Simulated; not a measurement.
## Electronic structure of C₂F in real space

Input

```
crystal:
  lattice:
    - [2.4334542741, 0.0, 0.0]
    - [-1.2167271371, 2.1074332203, 0.0]
    - [0.0, 0.0, 41.2172046339]
  atoms:
    - { symbol: C, position: [0.3333333333, 0.6666666667, 0.2426191669] }
    - { symbol: C, position: [0.6666666667, 0.3333333333, 0.134721017] }
    - { symbol: C, position: [0.6666666667, 0.3333333333, 0.3505132481] }
    - { symbol: C, position: [0.0, 1.0, 0.2426150982] }
    - { symbol: F, position: [0.0, 1.0, 0.1671004417] }
    - { symbol: F, position: [0.3333333333, 0.6666666667, 0.3181338234] }
  periodic: [true, true, false]
basis:
  ecutwfc: 420
kpoints:
  mp_grid: { grid: [18, 18, 1] }
hamiltonian:
  xc: pbe
  dispersion: d3bj
scf:
  occupations: { method: gaussian, width: 0.1 }
output:
  forces: true
  stress: true
  eigenvalues: true
  write_density: true
  write_potential: true
  elf: true
  volumetric_format: npy
relax:
  adjacent_minimum: "off"
  f_tol: 0.01
  max_steps: 80
  cell: { stress_2d_tol: 0.02 }
```

Run with:

```sh
dft run input.yaml --threads 1 --pin off --max-ram 2048MiB --backend cpu --events-out ev --progress --plain --runs-dir out
```

The fields are those of the relaxed geometry.

A structure generated by program, which may or may not match a known phase.

The calculation used an electronic-structure code, DFT PBE+D3(BJ), scalar-relativistic, plane waves, PAW.

The density is the valence pseudo-density of a PAW calculation; it isn't the true density close to the nuclei.

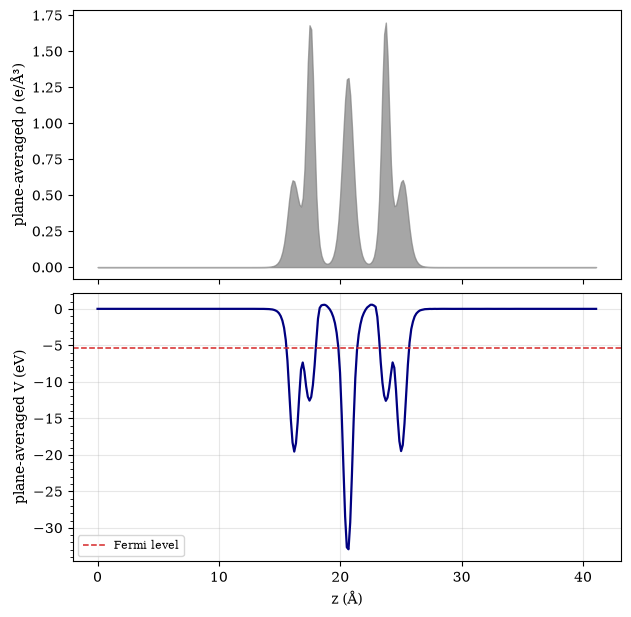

Figure 1. Plane average of the electrostatic potential (local pseudopotential plus Hartree) felt by an electron and of the valence electron density across the slab.

What is the work function?

Answer. The potential is flat in the vacuum, 5.3 eV above the Fermi level; this is the work function, the same on both faces.

How thick is the slab, and how wide the vacuum?

Answer. The outermost nuclei are 8.9 Å apart, in 5 atomic planes; the rest of the cell's height, 32.4 Å, is vacuum.

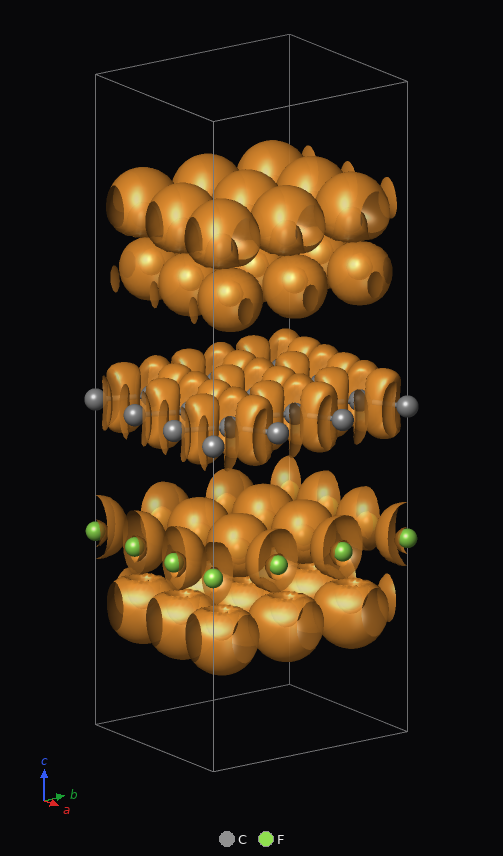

Figure 2. Isosurface of the ELF at 0.7 (orange), seen slightly off an axis. Core shells and regions of very low density are left out. Sticks mark near contacts.

Identify the bonds, lone pairs and shells in this picture.

Answer. At this value the surface marks out three regions between bonded C–C atoms, two lobes on C, pointing away from the bonds (lone pairs) and two regions wrapped around F (the valence shell of each), counted in one cell of 6 atoms. Counts are for one cell; the picture repeats the cell along the surface. Profiles from the grid: C–C (1.40 Å): the ELF peaks at about 0.95 between the atoms. C–F (1.94 Å): the ELF peaks at about 0.80 in the valence shell of F, 0.6 Å from its nucleus, and drops to about 0.30 between the two atoms.

Does the calculation give a band gap?

Answer. It is metallic or semimetallic at this level of theory: no gap opens.

The PBE+D3(BJ) cell relaxation behind this (6 atoms in its input) took 48 s of wall time on one thread of Intel Xeon Platinum 8488C (Sapphire Rapids), with a peak memory of 0.57 GiB. The host was shared with other jobs. The program was a development build.
